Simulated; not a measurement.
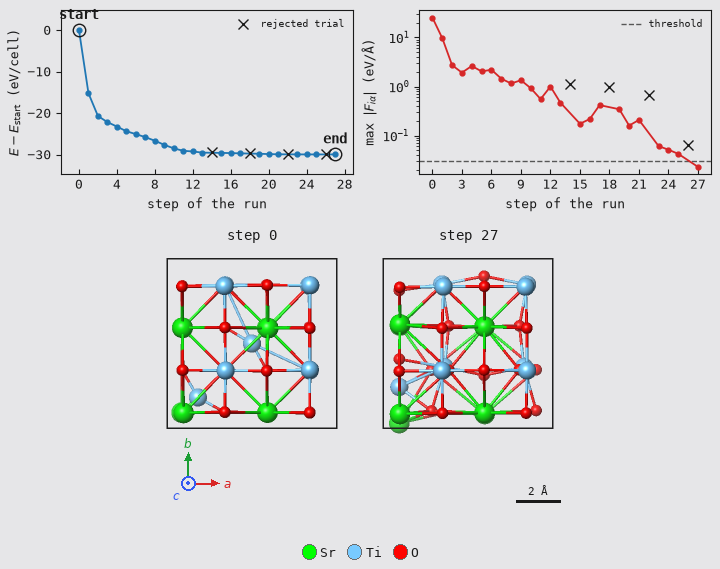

First and last geometry of a relaxation of a defect cell of composition Sr₈Ti₉O₂₄, with the history of the run. A ball-and-stick model of the cell of the calculation (origin shifted), seen along the c axis.

Computed with DFT, PBEsol, PAW, plane waves.

The input:
```yaml
crystal:
  lattice:
    - [7.782821, 0.000000, 0.000000]
    - [0.000000, 7.782821, 0.000000]
    - [0.000000, 0.000000, 7.782821]
  atoms:
    - { symbol: Sr, position: [0.994626, 0.000734, 0.001746] }
    - { symbol: Sr, position: [0.006613, 0.998285, 0.500506] }
    - { symbol: Sr, position: [0.998192, 0.500827, 0.002963] }
    - { symbol: Sr, position: [0.001006, 0.500180, 0.499094] }
    - { symbol: Sr, position: [0.501729, 0.000491, 0.997668] }
    - { symbol: Sr, position: [0.499975, 0.000693, 0.504622] }
    - { symbol: Sr, position: [0.499130, 0.500700, 0.000060] }
    - { symbol: Sr, position: [0.505293, 0.498630, 0.496533] }
    - { symbol: Ti, position: [0.090688, 0.090033, 0.249939] }
    - { symbol: Ti, position: [0.254270, 0.248461, 0.751128] }
    - { symbol: Ti, position: [0.251045, 0.751287, 0.250037] }
    - { symbol: Ti, position: [0.247372, 0.746332, 0.752120] }
    - { symbol: Ti, position: [0.750063, 0.248717, 0.248956] }
    - { symbol: Ti, position: [0.750856, 0.253233, 0.745803] }
    - { symbol: Ti, position: [0.745505, 0.748595, 0.253389] }
    - { symbol: Ti, position: [0.753054, 0.751532, 0.746973] }
    - { symbol: Ti, position: [0.409631, 0.407460, 0.253477] }
    - { symbol: O, position: [0.250256, 0.250313, 0.002124] }
    - { symbol: O, position: [0.250032, 0.251622, 0.500043] }
    - { symbol: O, position: [0.252411, 0.752157, 0.999541] }
    - { symbol: O, position: [0.244797, 0.751726, 0.497858] }
    - { symbol: O, position: [0.753168, 0.246756, 0.997303] }
    - { symbol: O, position: [0.750248, 0.247976, 0.496884] }
    - { symbol: O, position: [0.746479, 0.750070, 0.999466] }
    - { symbol: O, position: [0.749724, 0.750191, 0.498443] }
    - { symbol: O, position: [0.997715, 0.250768, 0.249282] }
    - { symbol: O, position: [0.002219, 0.250686, 0.752152] }
    - { symbol: O, position: [0.998822, 0.747778, 0.248466] }
    - { symbol: O, position: [0.996294, 0.743674, 0.748860] }
    - { symbol: O, position: [0.497406, 0.249703, 0.251266] }
    - { symbol: O, position: [0.496269, 0.246008, 0.747673] }
    - { symbol: O, position: [0.495403, 0.753322, 0.248553] }
    - { symbol: O, position: [0.500894, 0.751511, 0.751704] }
    - { symbol: O, position: [0.250134, 0.001935, 0.252824] }
    - { symbol: O, position: [0.248978, 0.004392, 0.752903] }
    - { symbol: O, position: [0.251584, 0.503027, 0.250752] }
    - { symbol: O, position: [0.249876, 0.501558, 0.753375] }
    - { symbol: O, position: [0.750540, 0.003169, 0.253751] }
    - { symbol: O, position: [0.749768, 0.998603, 0.745304] }
    - { symbol: O, position: [0.748156, 0.504441, 0.250783] }
    - { symbol: O, position: [0.750714, 0.497828, 0.752024] }
  symmetry: { detect: false }
kpoints:
  mp_grid: { grid: [1, 1, 1], shift: [0.25, 0.25, 0.25] }
hamiltonian:
  xc: pbesol
scf:
  occupations: { method: fermi_dirac, width: 0.01 }
relax:
  f_tol: 0.03
  max_steps: 80
  escape_saddle: false
  adjacent_minimum: "off"
output:
  forces: true
  eigenvalues: true
  populations: true
```

Command:
```bash
dft run in.yaml --threads 8 --pin off --max-ram 13300MiB --runs-dir r --events-out ev --progress --plain
```

Question: Did the run converge, and what did it change?

Answer: It converged. Ti17 moves most: 1.53 Å along [−1 −1 0]. By element the largest moves are Ti 1.53 Å, O 0.72 Å, Sr 0.70 Å. The lattice vectors keep their values. Near-neighbour distances that change, for instance: Ti9–O22 3.501 → 2.017 Å, Sr1–O26 2.738 → 4.156 Å, Sr2–Ti17 4.866 → 3.528 Å, Ti17–O26 3.430 → 2.133 Å. New near contacts form: Ti17–O18 (2.62 → 2.11 Å), Ti17–O19 (2.59 → 1.90 Å), Ti17–O26 (3.43 → 2.13 Å), Ti17–O34 (3.39 → 2.10 Å). Near contacts open: Sr1–O26 (2.74 → 4.16 Å). Bond angles that change, for instance: O30–Ti17–O36 150.2° → 94.7°, O26–Ti9–O34 149.0° → 96.8°, Sr4–O26–Ti9 127.2° → 179.0°. Over 23 accepted moves (27 points after the start) the energy falls by 29.983 eV per cell of the calculation. Largest force component: 25 eV/Å at the start, 0.023 eV/Å at the end. The line search rejected the trial steps at points 14, 18, 22, 26 of the run, counted from 0.

Limits of the set-up: the periodic images lie only 7.8 Å apart, so the values are limited by the cell's size.

Cost: a run of the PBEsol relaxation behind this (41 atoms in its input) took 3.3 min on 8 threads of Arm Neoverse N1. The host was shared, and the program was a development build.
